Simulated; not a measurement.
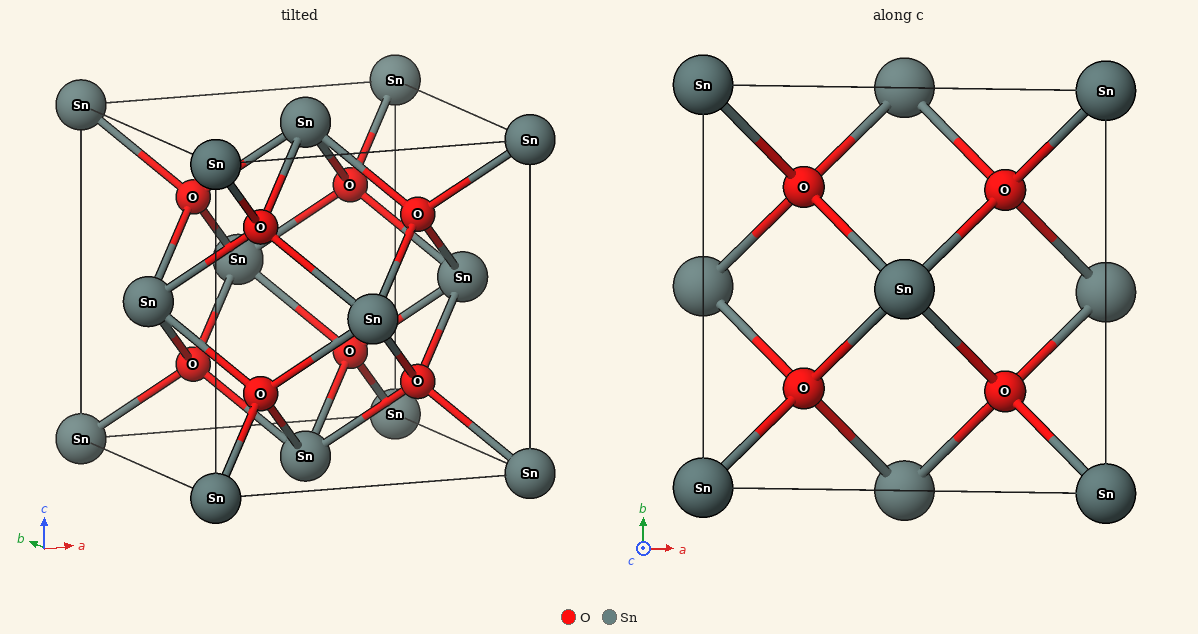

The image is a ball-and-stick drawing of a crystal, viewed slightly off an axis and along the c axis. Lines trace the edges of the drawn cell (a repeat of the simulation cell).

SnO2, a = 5.067 Å, b = 5.067 Å, c = 5.067 Å, α = 90.00°, β = 90.00°, γ = 90.85°. Strictly the space group is Immm (No. 71, within 0.01 Å). It is a distorted form of a face-centred cubic structure, space group Fm-3m (No. 225) within 0.25 Å: fluorite (CaF₂ type). The structure was taken from a structure type filled with these elements by a generator (whether the compound takes this form wasn't checked). The cell was then strained or its atoms displaced on purpose. A calculation with the program used it as input.

This one geometry was computed with an electronic-structure code (DFT, plane waves, PAW) at three levels of theory: PBE, HSE06 and r2SCAN. It was relaxed with r2SCAN and then strained.

Q: Which level gives the highest pressure at this volume, and what does that say about its equilibrium volume?

A: Highest: PBE (9.3 GPa), which points to the largest equilibrium volume. Lowest, with the smallest volume: HSE06 (-2.7 GPa). Levels within 0.5 GPa of each other can't be told apart.

Q: How does the band gap change with the level of theory?

A: PBE: a gap of 0.29 eV, indirect; r2SCAN: a gap of 0.84 eV, indirect; HSE06: a gap of 1.69 eV, indirect.

Q: Collect the results in a table.

A:
| level | cutoff (eV) | k-mesh of the run's cell | gap (eV) | pressure (GPa) |
| --- | --- | --- | --- | --- |
| PBE | 420 | 8×8×8 | 0.29 | 9.3 |
| HSE06 | 420 | 6×6×6 | 1.69 | -2.7 |
| r2SCAN | 500 | 8×8×8 | 0.84 | 0.1 |

Gaps are taken on the k-mesh, the band path or extra points of each run.

Wall times with 3 atoms in the input: PBE single point, 1 s; r2SCAN single point, 2.5 s; HSE06 single point, 27 s. They ran on 4 threads (processor not recorded). Each time covers all that its run computed. The program was a development build.
